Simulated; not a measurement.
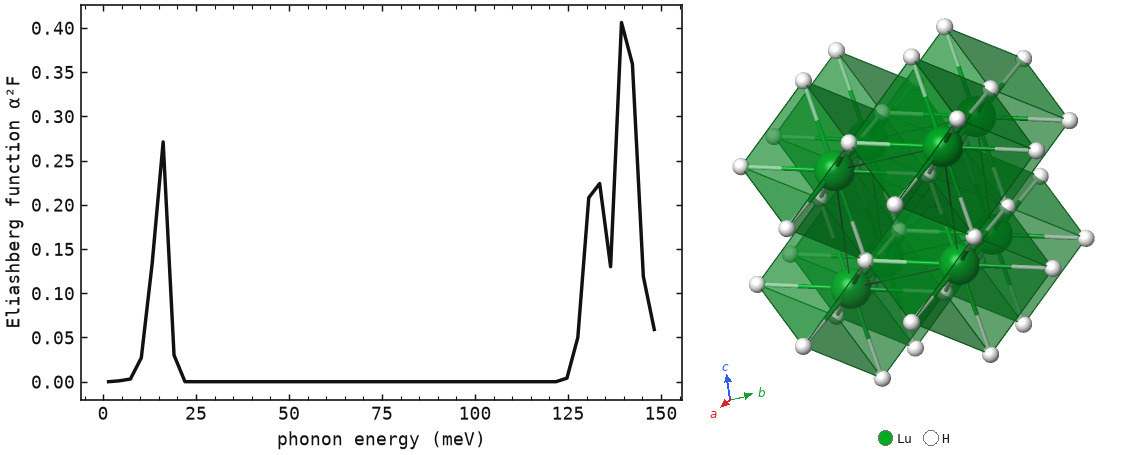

The picture above shows the Eliashberg function α²F against phonon energy for LuH₂, space group Fm-3m (No. 225) (cell built by us, not taken from a database). The cell is drawn beside the plot.

The given structure:
```xyz
3
Lattice="0.0000 2.4792 2.4792 2.4792 0.0000 2.4792 2.4792 2.4792 0.0000" Properties=species:S:1:pos:R:3 pbc="T T T"
Lu    0.0000    0.0000    0.0000
H     1.2396    1.2396    1.2396
H     3.7188    3.7188    3.7188
```

Calculation: plane-wave density functional theory, PAW datasets, Methfessel-Paxton smearing 0.2 eV: Eliashberg function alpha2F from a displaced supercell, averaged over each step of the axis. Level: PBEsol, no spin polarisation.

```csv
setting,value
PAW set,soft_2
wave cutoff,420 eV
k mesh,12×12×12
supercell,"(2, 2, 2)"
fine mesh,24×24×24
```

Question: Where are the peaks of the Eliashberg function, and where does it end?

Answer: The strongest peak lies near 139 meV, with others near 16 and 134 meV; the spectrum ends near 150 meV.

Caveats: no spin-orbit coupling, which matters for these elements; small supercell, couplings not converged in it.

Cost: the PBEsol phonon run behind this took 82 s of wall time on 8 threads of Arm Neoverse V1, with a peak memory of 2.4 GiB. Command: `dft run input.yaml --threads 8 --pin off --max-ram 15360MiB --backend cpu --events-out ev --progress --plain --runs-dir out`. The host was shared, and the program was a development build.
